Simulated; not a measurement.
**NiO: density, localisation and related maps**

```yaml
crystal:
  lattice:
    - [2.86697, 0.00000, 0.00000]
    - [0.00000, 2.86697, 0.00000]
    - [0.00000, 0.00000, 5.02861]
  atoms:
    - { symbol: Ni, position: [0.00000, 0.50000, 0.50000] }
    - { symbol: Ni, position: [0.50000, 0.00000, 0.00000] }
    - { symbol: O, position: [0.00000, 0.00000, 0.25000] }
    - { symbol: O, position: [0.00000, 0.00000, 0.75000] }
```

Space group P4₂/mmc; a structure generated by program, which may or may not match a known phase; changed on purpose from its base cell (volume × 1.03, shape and atoms relaxed); computed pressure about −5 GPa in this cell; computed without spin polarisation.

Method: DFT PBE, scalar-relativistic, plane waves, PAW.

Core electrons are frozen (PAW), and the valence fields are smoothed inside the atomic spheres.

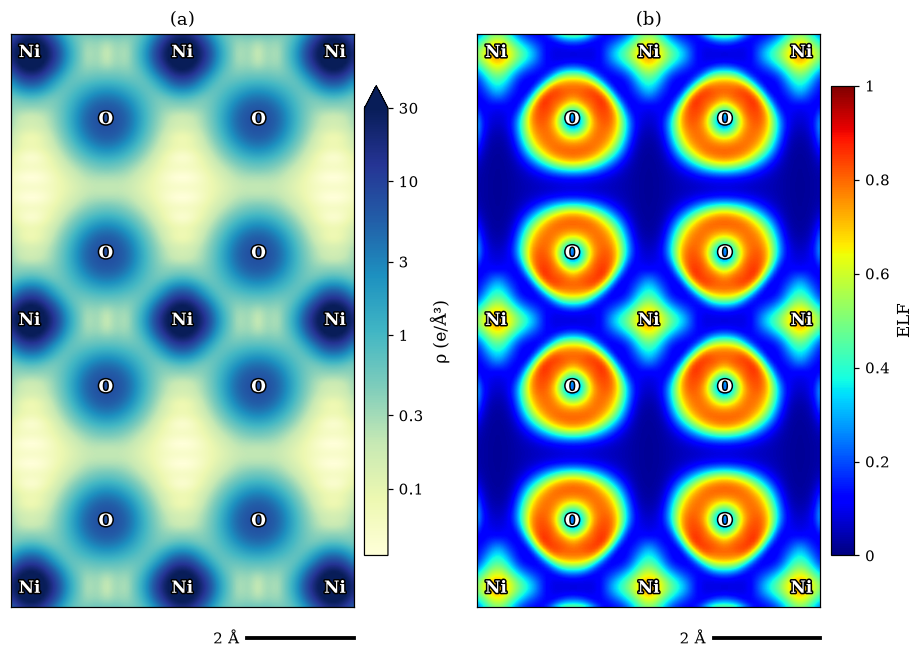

Figure 1. (a) valence electron density; (b) electron localisation function on the (010) plane of the conventional cell.

Question: Read the bonding off the picture.

Answer: Atoms in the plane: Ni and O. Ni–O (1.91 Å): ρ at the midpoint is about 0.71 e/Å³; the ELF peaks at about 0.85 in the valence shell of O, 0.6 Å from its nucleus, and is about 0.25 at the midpoint: no localised pair shows between them. Between the atoms the lowest density in this plane is 0.04 e/Å³. The features right at Ni lie inside the PAW spheres, where the map follows smoothed inner orbitals and isn't to be read closely.

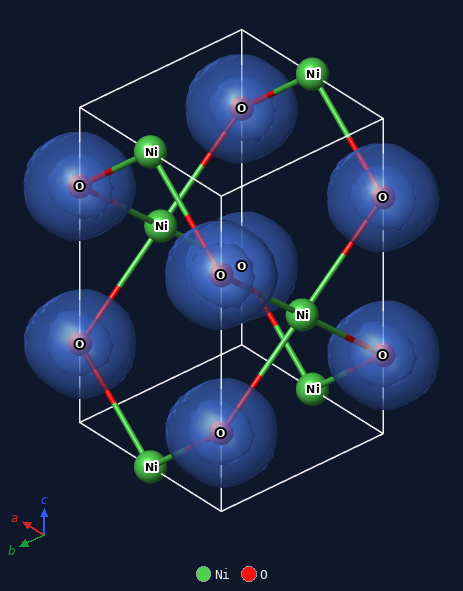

Figure 2. Isosurface of the electron localisation function at 0.75 (blue), seen at an oblique angle. Core shells and regions of very low density are left out. Sticks mark near contacts.

Question: What do the ELF domains correspond to?

Answer: At this value the surface marks out two regions wrapped around O (the valence shell of each), counted in one cell of 4 atoms. Any copies at cell faces, edges or corners count once.

Question: Metal or insulator at this level of theory?

Answer: It has no gap at the Fermi level in this calculation; for some compounds with open d or f shells that is a failure of the functional, or of the magnetic order tried, and not a property.

Timing: the PBE fixed-volume relaxation behind this (4 atoms in its input) took 72 s of wall time on one thread of Intel Xeon at 2.7 GHz, with a peak memory of 0.55 GiB. The command was `dft run input.yaml --threads 1 --pin off --max-ram 2560MiB --backend cpu --events-out ev --progress --plain --runs-dir out`. The host was shared, so the time is rough. The program was a development build.
